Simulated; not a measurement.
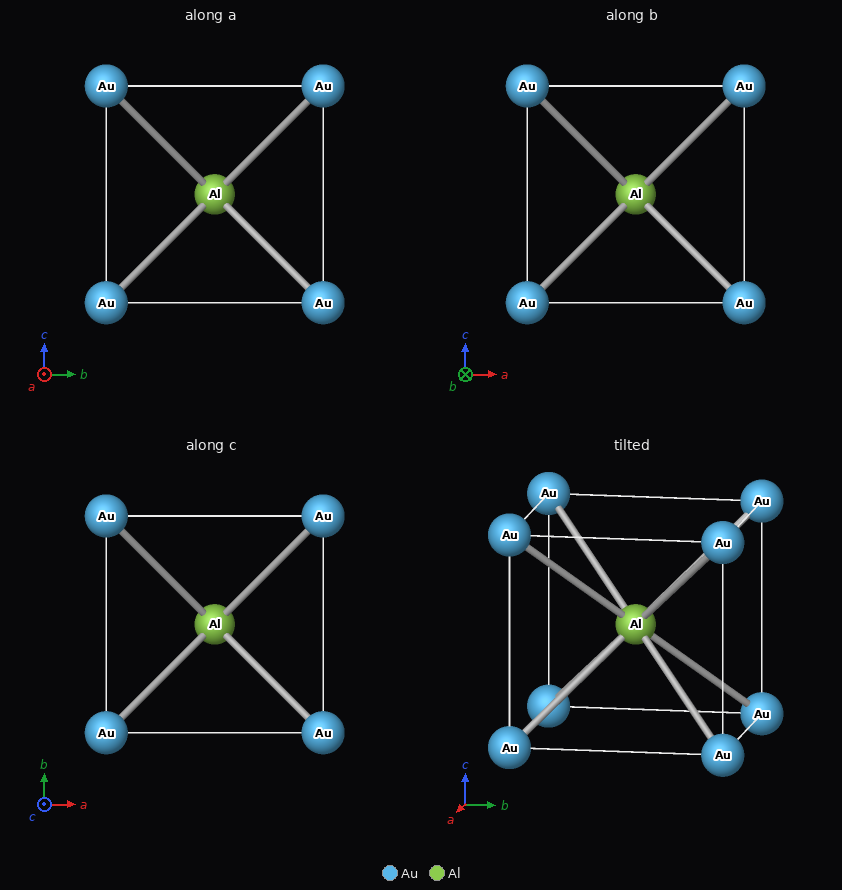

View along the a axis, along the b axis, along the c axis and slightly off an axis, drawn as a ball-and-stick model. The outline marks the conventional unit cell.

Lattice parameters: a = 3.219 Å, b = 3.219 Å, c = 3.219 Å, α = 90.00°, β = 90.00°, γ = 90.00°.

Q: Write down what is shown as a table of Wyckoff sites.

A: Space group Pm-3m (No. 221).
```json
{"atom": "Au", "site": "1a", "x": "0.0000", "y": "0.0000", "z": "0.0000"}
{"atom": "Al", "site": "1b", "x": "0.5000", "y": "0.5000", "z": "0.5000"}
```

About the cell: it is a generated cell, made by putting these elements into a known structure type (the compound may or may not exist in this form), and it is unrelaxed. It went into a calculation with the program.

At this level of theory the cell isn't at rest (stretched, at -5 GPa), so its distances can differ from those at equilibrium, the more so the softer the solid.

Run time: the run behind this (2 atoms in its input) needed 13 s on 2 threads (processor not recorded). The program was a development build.
